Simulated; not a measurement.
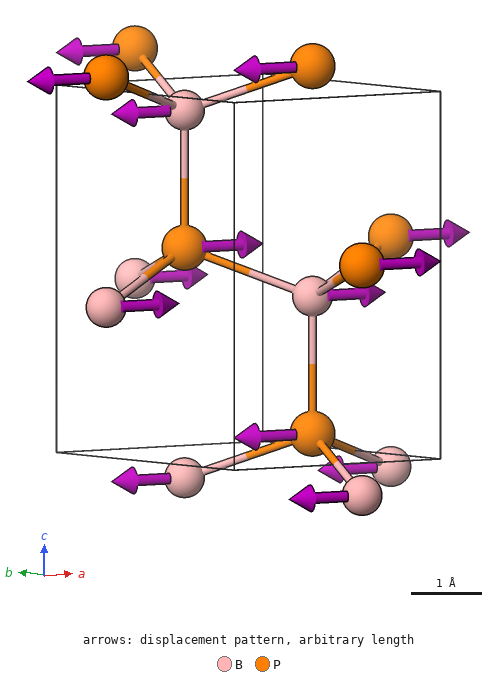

The lowest optical mode of solid BP (a generated structure), space group P6₃mc (No. 186), at the zone centre. The purple arrows are the displacements of the atoms (eigenvector over the root of the mass), of arbitrary overall length and sign. The picture is a ball-and-stick view of the cell of the calculation, seen from a free direction.

Method: DFT PBE, scalar-relativistic, plane waves, PAW. Settings: plane-wave cutoff 420 eV; k-point mesh 12 × 12 × 6; occupations fixed; no spin polarisation.

Frequencies are those without the non-analytic (LO–TO) term.

Is this crystal at a minimum with respect to the drawn distortion?

Answer. Yes: this softest mode has a real frequency, and so have all others here. That speaks for this wave vector alone: the rest of the zone isn't judged here. This is the E₂ mode (doubly degenerate; one member of the set is drawn) at 215 cm⁻¹, the lowest optical level, Raman-active by symmetry. All motion is along a; atoms of one kind move against one another, with no net shift of any sublattice; it mainly bends the B–P bonds; the kinetic energy is shared as P 76 %, B 24 %.

Time and hardware: the PBE phonon run behind this took 3.4 min on one thread of Intel Xeon 6975P-C (Granite Rapids), with a peak memory of 0.96 GiB. Launch command: `dft run input.yaml --threads 1 --pin off --max-ram 2560MiB --backend cpu --events-out ev --progress --plain --runs-dir out`. The host was shared with other jobs. The program was a development build.
